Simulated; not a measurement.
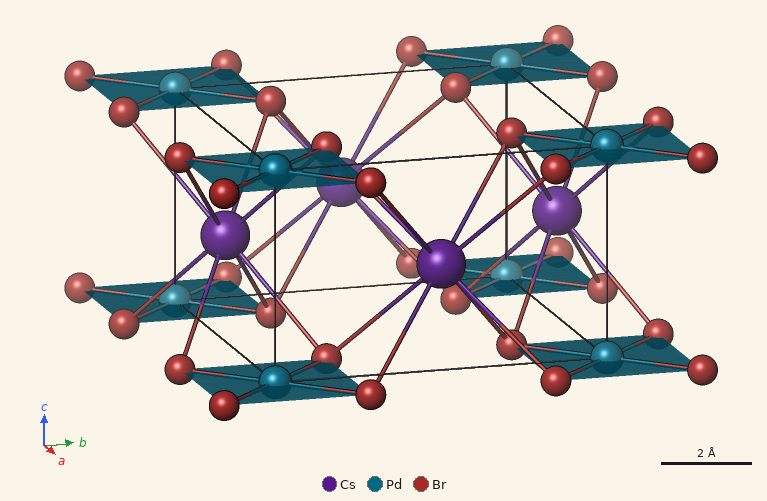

An orthographic polyhedral view of the structure, slightly off an axis. The frame is the conventional unit cell; atoms at its boundary are shown with their periodic copies. A few atoms beyond the faces are included. Cell: a = 7.72 Å, b = 7.72 Å, c = 4.87 Å, α = 90.00°, β = 90.00°, γ = 90.00°.

Provenance: a generated cell, made by putting these elements into a known structure type (the compound may or may not exist in this form); not relaxed. An electronic-structure calculation with the program was run on it.

Q: State composition, symmetry and coordination.

A: Chemical formula Cs2PdBr4. The structure has P4/mmm (No. 123) symmetry and a primitive tetragonal lattice. Atoms per cell: 7 (2 Cs, 1 Pd, 4 Br). The polyhedra are PdBr4 squares; they share no atoms with one another. Cs bonds to eight Br in a distorted cubic arrangement at about 3.7 Å. Each Pd is bonded to four Br in a square planar arrangement at about 2.4 Å. About every Br there are four Cs and one Pd in a distorted square pyramidal arrangement (about 3.7 Å to Cs, 2.4 Å to Pd). With all bonds counted the structure is a three-dimensional framework. Leaving out the bonds to Cs, what remains is separate PdBr4 groups.

Setup: DFT, PAW plane waves, PBE0; a kinetic-energy cutoff of 420 eV, 1×1×2 k-mesh, Methfessel-Paxton smearing of 0.28 eV, no spin polarisation.

Q: Is the electronic structure metallic or gapped?

A: An insulator at this level, with a gap of 4.60 eV on the k-mesh.

Q: What does a Bader analysis give?

A: Cs +0.86 e; Pd +0.45 e; Br -0.54 e.

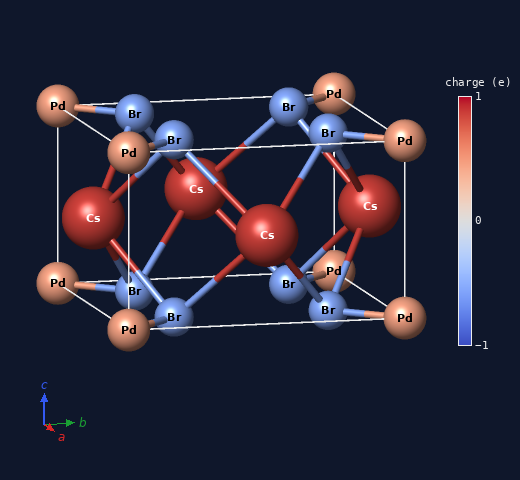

The atoms coloured by those charges. The run's cell of 7 atoms is drawn.

Q: Has the structure come to rest?

A: No. The largest force is 0.35 eV/Å, on Br. The pressure is 1.7 GPa, so the cell would expand.

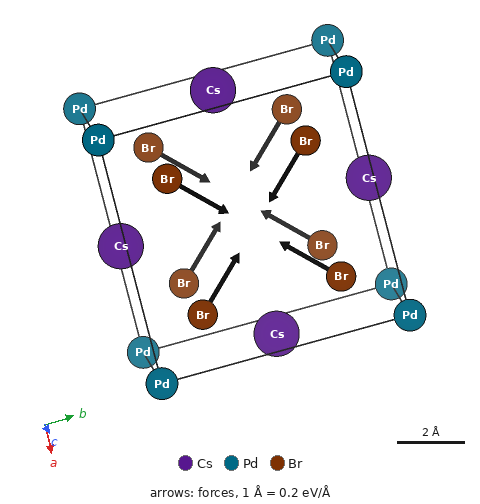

The forces as arrows. The run's cell of 7 atoms is drawn.

Timing: the run behind this (7 atoms in its input) took 45 s of wall time on 2 threads (processor not recorded). The program was a development build.
